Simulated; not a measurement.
**Single-point calculation, with input and output: NiO2 (part 3 of 3)**

Continued. System: NiO2 (6 atoms in the cell). Method: DFT PBE+U, scalar-relativistic, plane waves, PAW, Ueff = 1 eV on Ni atom 1 d; Ueff = 1 eV on Ni atom 4 d, spin-polarised; cutoff 420 eV, 8×8×5 k-mesh, Gaussian smearing of 0.05 eV, collinear spins. The structure was built on a prototype by a generator; it need not be a known phase. It belongs to a series of runs on one base structure; here: random orbitals: harmonics, high filling.

Geometry of the input (Å; fractional positions):
```
2.6801  0.0000  0.0000
-2.6801  4.6420  0.0000
0.0000  0.0000  4.3235
Ni 0.0000  0.0000  0.0000
O  0.3333  0.3333  0.2520
O  0.6667  0.1667  0.7480
Ni -0.0000  0.5000  0.0000
O  0.3333  0.8333  0.2520
O  0.6667  0.6667  0.7480
```

**What the program printed, continued**
```
  k-point 0 ↑: bands = ["-94.5948", "-94.5865", "-54.9988", "-54.9396", "-54.9369", "-54.9251", "-54.9205", "-54.9204", "-9.9266", "-7.8123", "-7.7278", "-7.6619", "3.0552", "3.0819", "4.9868", "4.9869", "5.3399", "5.3475", "5.3877", "6.8054", "7.4081", "7.4081", "7.5310", "7.7391", "8.0061", "8.4915", "8.7715", "9.1452", "9.1452", "9.4575", "11.5154", "11.7548", "11.7548", "11.8869", "17.8032", "21.4778", "21.7558", "23.4522", "25.0783", "26.8784", "26.9618"]
  k-point 1 ↑: bands = ["-94.5948", "-94.5865", "-54.9988", "-54.9396", "-54.9369", "-54.9251", "-54.9205", "-54.9204", "-9.8024", "-7.8650", "-7.8450", "-7.6827", "3.0293", "3.4466", "4.8252", "5.0008", "5.0009", "5.2861", "5.6268", "7.1458", "7.4054", "7.4054", "7.6551", "7.8082", "8.0061", "8.0825", "8.7658", "9.0839", "9.0840", "9.3362", "11.5741", "11.7858", "11.8151", "11.8151", "18.3115", "21.4229", "21.4528", "23.2915", "25.4541", "26.9131", "26.9542"]
  k-point 2 ↑: bands = ["-94.5948", "-94.5865", "-54.9988", "-54.9396", "-54.9369", "-54.9251", "-54.9205", "-54.9204", "-9.5312", "-8.2584", "-7.8740", "-7.6335", "2.9419", "4.2812", "4.4632", "5.0239", "5.0239", "5.2071", "5.6171", "7.1427", "7.4012", "7.4012", "7.4837", "7.8556", "8.0063", "8.1433", "8.6863", "8.9886", "8.9886", "9.2521", "11.6139", "11.6361", "11.9081", "11.9081", "19.2750", "21.1284", "21.2113", "22.8919", "26.0009", "26.9003", "27.2627"]
  k-point 104 ↓: bands = ["-94.5865", "-94.5865", "-54.9841", "-54.9841", "-54.9544", "-54.9544", "-54.9252", "-54.9251", "-7.8595", "-7.8594", "-7.6763", "-7.6763", "3.8958", "3.8958", "3.9612", "3.9612", "5.6331", "5.6331", "5.7856", "5.7856", "6.1223", "6.1223", "7.2282", "7.2282", "8.3227", "8.3227", "8.4111", "8.4112", "8.8851", "8.8852", "11.3204", "11.3204", "11.6212", "11.6212", "22.3615", "22.3615", "24.2159", "24.2159", "25.0399", "25.0399", "26.0033"]
Occupation matrices written to [file]
--- Löwdin populations: 6 sites ---
  site symbol       q [e]    m [muB]
     0     Ni     16.7661    -0.0000
     1      O      6.5537     0.0000
     2      O      6.5537     0.0000
     3     Ni     16.7661    -0.0000
     4      O      6.5537     0.0000
     5      O      6.5537     0.0000
  spilling = 0.004215 (of n_electrons = 60.000000)
--- Occupation matrices: 2 shells (run DFT+U table (all-electron-ortho-atomic); ε = 1.30e-3) ---
  Ni0 d_3D: site group D3d (-3m); on the run's cell C2h (2/m)
  Ni0 d_3D up     Tr n = 4.0900  λ = 0.561 0.561 0.989 0.990 0.990  [2× xz 0.34 (Eg 1.00) Eg(1.00)/Ag(0.50) | 3× z2 0.33 (T2g 1.00) Eg(0.67)/Ag(0.67)]
  Ni0 d_3D dn     Tr n = 4.0900  λ = 0.561 0.561 0.989 0.990 0.990  [2× xz 0.34 (Eg 1.00) Eg(1.00)/Ag(0.50) | 3× z2 0.33 (T2g 1.00) Eg(0.67)/Ag(0.67)]
  specified occupation → Ni0 d_3D up: matrix, ‖Δ‖_F = 0.5798, Tr Δ = +0.7600, displaced = 0.4385, d_λ = 0.5798; orbital distance = 0.0000
  specified occupation → Ni0 d_3D dn: matrix, ‖Δ‖_F = 1.5706, Tr Δ = -3.0400, displaced = 1.5200, d_λ = 1.5698; orbital distance = 0.8165
  Ni3 d_3D: site group D3d (-3m); on the run's cell C2h (2/m)
  Ni3 d_3D up     Tr n = 4.0900  λ = 0.561 0.561 0.989 0.990 0.990  [2× xz 0.34 (Eg 1.00) Eg(1.00)/Ag(0.50) | 3× z2 0.33 (T2g 1.00) Eg(0.67)/Ag(0.67)]
  Ni3 d_3D dn     Tr n = 4.0900  λ = 0.561 0.561 0.989 0.990 0.990  [2× xz 0.34 (Eg 1.00) Eg(1.00)/Ag(0.50) | 3× z2 0.33 (T2g 1.00) Eg(0.67)/Ag(0.67)]
  specified occupation → Ni3 d_3D up: matrix, ‖Δ‖_F = 1.7394, Tr Δ = -3.0400, displaced = 1.8300, d_λ = 1.5698; orbital distance = 1.0609
  specified occupation → Ni3 d_3D dn: matrix, ‖Δ‖_F = 0.5798, Tr Δ = +0.7600, displaced = 0.4385, d_λ = 0.5798; orbital distance = 0.0000
  Tr n, λ and their labels are of the run-group-symmetrised matrices; stabiliser: 16 of 16 elements of G0×{1,Θ} (closed), max defect 9.5e-6 at τ = 2.8e-4
```

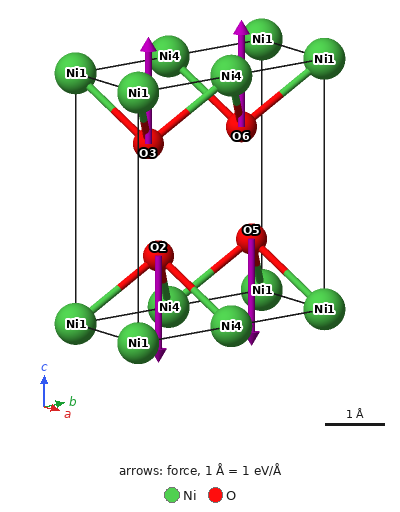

*Forces on the atoms as pink arrows (ball-and-stick view of the cell of the calculation, seen slightly off an axis; atoms are numbered from 1 in the order of the input).*

The largest act on all 4 O atoms (1.85 eV/Å). The geometry is not a stationary point of this energy.

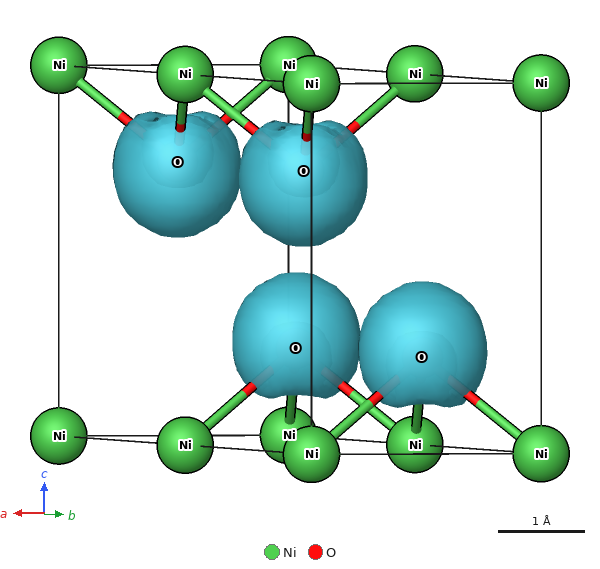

*Isosurface of the ELF at 0.75 (cyan), seen at an oblique angle. Core shells and regions of very low density are left out. Sticks mark near contacts. The outline is the calculation cell.*

Values along the shortest contacts: Ni–O (1.89 Å): the ELF is about 0.30 at the midpoint. In a PAW calculation such maps are meaningful between the atoms, not at the nuclei.

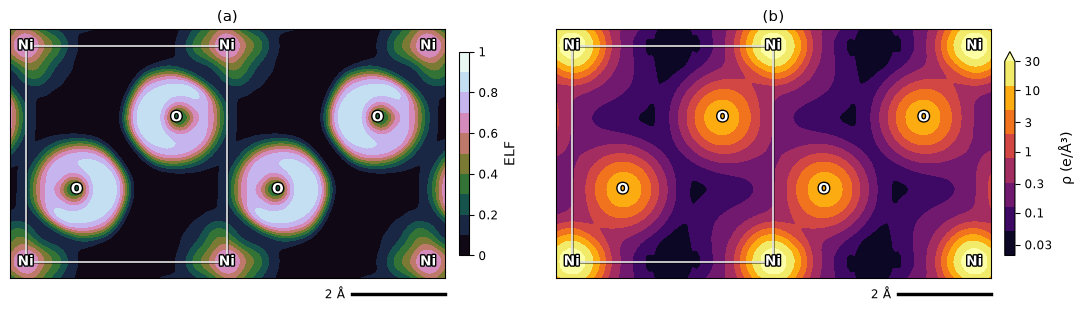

*(a) electron localisation function; (b) valence pseudo-density on the (11̄0) plane of the calculation cell.*

Atoms in the plane: Ni and O. Ni–O (1.89 Å): ρ is about 0.79 e/Å³ halfway; the ELF is about 0.30 at the midpoint. Away from the nuclei the density in this plane falls to 0.02 e/Å³ at its lowest. The strong features right at Ni lie inside the PAW spheres (semicore, d or f shells) and say nothing about bonding.

Cost: the run behind this (6 atoms in its input) took 29 s of wall time on 4 threads of Arm Neoverse V1, with a peak memory of 0.74 GiB. Launch command: `dft run input.yaml --threads 4 --pin off --max-ram 6144MiB --backend cpu --events-out ev --progress --plain --runs-dir out`. The host was shared, and the program was a development build.
